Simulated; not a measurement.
System: zincblende SiC, space group F-43m (No. 216), 2 atoms in the primitive cell, relaxed with r2SCAN; cubic a = 4.356 Å. Starting point: PBE, built-in PAW set, no spin polarisation, no spin-orbit coupling, 6×6×6 k mesh, 420 eV cutoff, fixed occupations. Many-body step: G0W0 with empty bands 153, screening cutoff 220 eV and frequency treatment contour deformation.

In PBE the smallest gap over these k points is 1.35 eV, with direct gaps of 4.54 eV at X, 6.23 eV at Γ and 6.49 eV at L.

Question: What does G0W0 give?

Answer: Over the k points that were corrected, the smallest gap goes from 1.35 eV in PBE (Γ to X) to 2.26 eV in G0W0 (Γ to X), a change of +0.91 eV (+67 %). Counted from the valence top, the lowest empty level moves by +0.91 eV at X, +1.12 eV at Γ and +1.15 eV at L; over the 9 points that were corrected the shifts run from +0.91 to +1.24 eV: a spread of 0.33 eV on a mean of 1.11 eV, so one scissor shift describes this level only roughly. The top filled level also moves against the valence top, by −0.18 eV at X. Down to 3.2 eV under the top, the filled levels drop by about 0.05 eV more for each eV of depth, so the valence band is stretched by about 5 %.

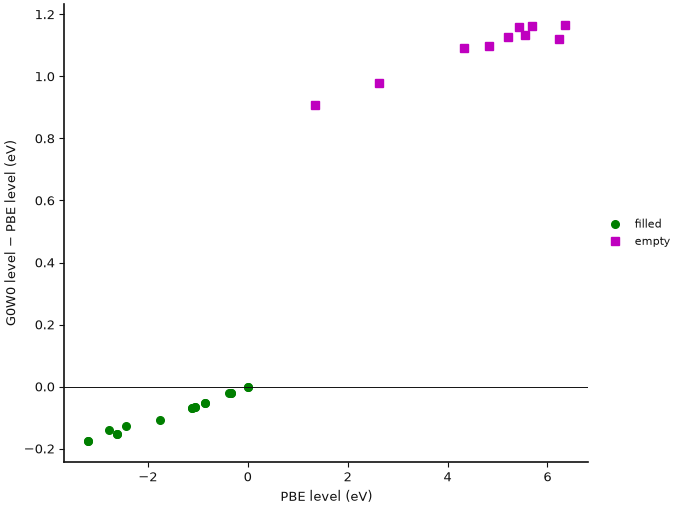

Change of each level from PBE to G0W0 against its PBE energy, both sets counted from their own valence top.

| k point | PBE direct gap (eV) | G0W0 direct gap (eV) |
| --- | --- | --- |
| X | 4.54 | 5.63 |
| Γ | 6.23 | 7.35 |
| L | 6.49 | 7.71 |

The k mesh is thin for GW. Bands, cutoffs and mesh are finite, so these values aren't at the basis limit.

The run behind this (2 atoms in its input) needed 40 s of wall time on 4 threads of Arm Neoverse N1, with a peak memory of 0.36 GiB. Command: `dft run input.yaml --threads 4 --pin off --max-ram 7372MiB --backend cpu --events-out ev --progress --plain --runs-dir out`. The host was shared with other jobs. The program was a development build.
